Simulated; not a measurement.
Ge (P6_3/mmc, No. 194): coordinates from a relaxation with the program, DFT, PBEsol, plane waves (420 eV) with PAW, scalar-relativistic; the starting structure was generated, so it need not be a known form of this composition.

```xyz
4
Lattice="2.9879 0.0000 0.0000 -1.4940 2.5876 0.0000 0.0000 0.0000 9.5534" Properties=species:S:1:pos:R:3 pbc="T T T"
Ge    0.0000    0.0000    0.0000
Ge    0.0000    0.0000    4.7767
Ge    0.0000    1.7251    2.3883
Ge    1.4940    0.8625    7.1650
```

**What will a dark-field STEM-like image along [101] show? Simulation: incoherent imaging, intensity Z^1.7 per atom, probe width 0.50 Å, thin sample. The display is stretched by a gamma of 0.8; percentages refer to the linear signal.**

The columns repeat on a centred rectangular net of 2.85 × 5.18 Å (plane group c2mm). All columns are alike (Ge). The shortest distance between visible columns is 0.86 Å in projection. Along the beam the structure repeats every 10.01 Å (by the cell; the image doesn't show it).

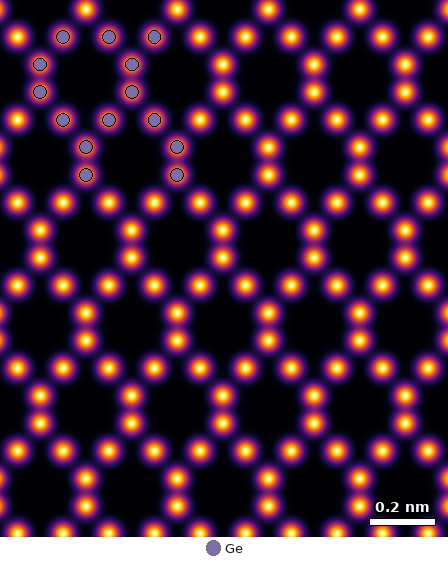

The simulated image, with the columns of the model marked in one corner.

The PBEsol relaxation behind this (4 atoms in its input) needed 28 s (wall time) on 2 threads (processor not recorded). The program was a development build.
